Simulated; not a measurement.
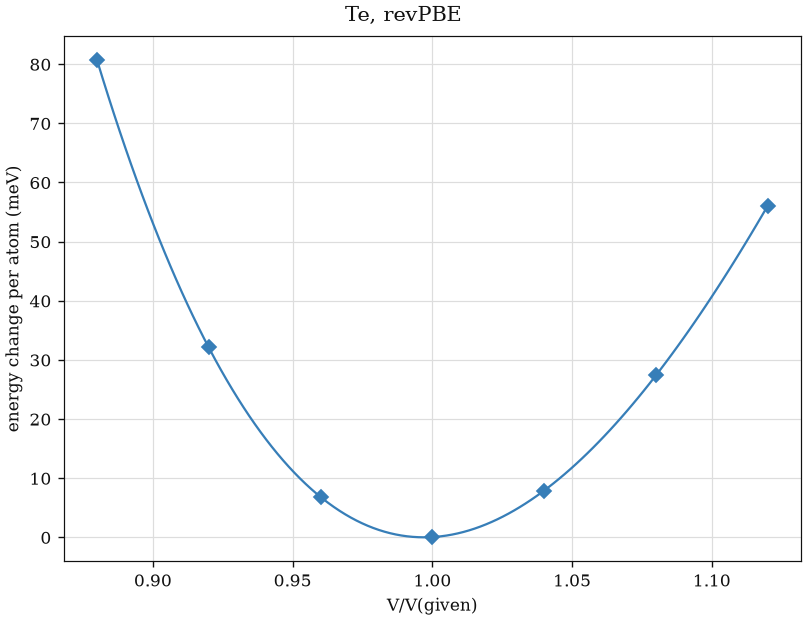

Caption: Energy change per atom against V/V(given) for Te, space group P6_3/mmc (No. 194).

V(given) is 32.27 Å³/atom.

A third-order Birch–Murnaghan fit gives V0 = 32.17 Å³/atom, B0 = 45.9 GPa and B′ = 4.8. The energy change per atom is 80.65 meV at V/V(given) 0.88 and 56.03 meV at 1.12; the lowest computed point is at V/V(given) 1.00 (0.00 meV), and no other minimum shows.

Method: plane-wave DFT, scalar-relativistic PAW made under PBE with cores redone for the functional, no dispersion; the given relaxed cell is scaled uniformly, energy at zero smearing counts from the unscaled cell, pressure at the given Fermi-Dirac smearing is positive in compression. Level: revPBE, no spin polarisation.

- wave cutoff: 420 eV
- smearing width: 0.1 eV
- k mesh: 10×10×8

Cell as given: a = 4.111 Å, b = 4.111 Å, c = 4.409 Å, α = 90.00°, β = 90.00°, γ = 120.00°; 2 atoms.

Cost: 7 timed runs behind this (revPBE equation of state; inputs of 2 atoms) needed 1.5 to 2.6 s of wall time each (median 1.9 s), on 2 threads (processor not recorded). The program was a development build.
